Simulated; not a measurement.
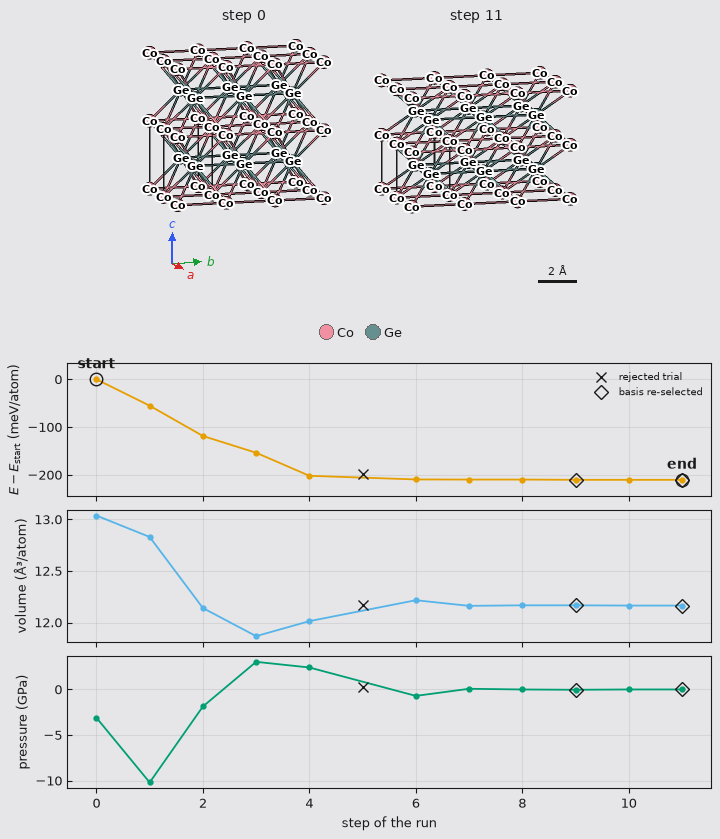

First and last geometry of a relaxation of crystalline CoGe (built on the CuAu (L1 type), with the history of the run. Style: ball-and-stick. Shown: the cell of the calculation, repeated 2 × 3 × 2 with one cell outlined, slightly off an axis.

Method: DFT r2SCAN, scalar-relativistic, plane waves, PAW.

The input:
```yaml
crystal:
  lattice:
    - [2.6764938778, 0.0, 0.0]
    - [0.0, 2.6764938778, 0.0]
    - [0.0, 0.0, 3.6400316739]
  atoms:
    - { symbol: Co, position: [0.0, 0.0, 0.0], spin: 1.48 }
    - { symbol: Ge, position: [0.5, 0.5, 0.5] }
basis:
  ecutwfc: 500
kpoints:
  mp_grid: { grid: [16, 16, 12] }
hamiltonian:
  xc: r2scan
scf:
  occupations: { method: gaussian, width: 0.1 }
output:
  forces: true
  stress: true
  eigenvalues: true
  populations: true
magnetization:
  spin_polarized: true
relax:
  adjacent_minimum: "off"
  f_tol: 0.01
  max_steps: 80
  cell: { stress_tol: 0.05 }
```

Run as
```bash
dft run input.yaml --threads 1 --pin off --max-ram 2560MiB --backend cpu --events-out ev --progress --plain --runs-dir out
```

Question: Did the run converge, and what did it change?

Answer: It converged. The atoms keep their places relative to the cell (all moves are under 0.005 Å). The volume changes by −6.7 %, with a = b 2.676 → 2.898 Å (+8.3 %), c 3.640 → 2.897 Å (−20.4 %). Among the contacts that change: Co1–Co1 2.676 → 2.898 Å, Ge2–Ge2 2.676 → 2.898 Å, Co1–Ge2 2.626 → 2.509 Å. The space group (tolerance 0.01 Å) goes from P4/mmm (No. 123) to Pm-3m (No. 221). The energy falls by 210 meV per atom in 8 accepted moves (11 points after the start). All forces vanish by symmetry, so only the cell relaxes. Pressure: −3.10 GPa at the start and 0.00 GPa at the end. The line search rejected the trial step at point 5 of the run, counted from 0. At 2 points the geometry stayed and the basis and grid were re-selected for the new cell (energy shift of 0.5 meV per atom at most each time). Cost: 29 min on 1 thread of Intel(R) Xeon(R) Processor @ 2.50GHz (Skylake/Cascade Lake), on a shared host, peak memory 0.73 GiB.

```
step  E − E(0), meV/atom  pressure, GPa  volume, Å³/atom                      note
   0                0.00          -3.10           13.038                          
   1              -55.19         -10.19           12.830                          
   2             -118.57          -1.87           12.140                          
   3             -153.66           3.03           11.868                          
   4             -201.86           2.41           12.013                          
   5             -198.78           0.23           12.170                  rejected
   6             -209.53          -0.70           12.216                          
   7             -209.78           0.07           12.162                          
   8             -209.79           0.00           12.167                          
   9             -210.32          -0.03           12.167  same geometry, new basis
  10             -210.32           0.00           12.164                          
  11             -210.32           0.00           12.164  same geometry, new basis
```
